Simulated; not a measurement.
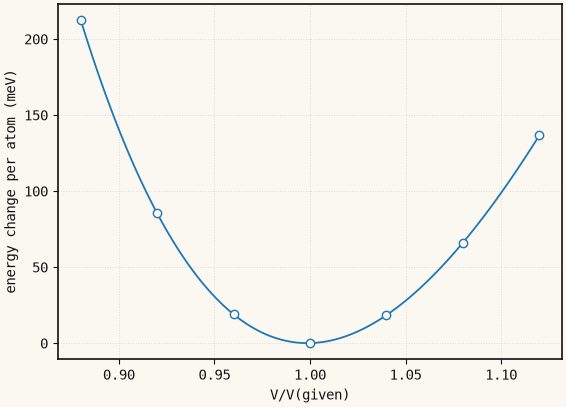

The picture above shows the energy change per atom against V/V(given).

Method: plane-wave DFT, scalar-relativistic PAW made under PBE with cores redone for the functional, no dispersion; the given relaxed cell is scaled uniformly, energy at zero smearing counts from the unscaled cell, pressure at the given Fermi-Dirac smearing is positive in compression. Level: BLYP, no spin polarisation.

For which of these solids was it computed?
A. Au, Im-3m (No. 229), 19.6 Å³/atom
B. Ir, Pm-3m (No. 221), 17.9 Å³/atom
C. C, Fm-3m (No. 225), 8.2 Å³/atom

Answer. B, Ir: energy change per atom from 0 meV to 212 meV, V0 17.9 Å³/atom, B0 209 GPa. The others give: Au, energy change per atom from 0 meV to 120 meV, V0 19.56 Å³/atom, B0 101 GPa; C, energy change per atom from 0.00 meV to 51.49 meV, V0 8.209 Å³/atom, B0 119 GPa.

Timing: 21 timed runs behind this (BLYP equation of state) took 0.53 to 0.88 s of wall time each (median 0.62 s), on 2 threads of Arm Neoverse V2 (where recorded). Some hosts were shared, so the times are rough. The program was a development build.
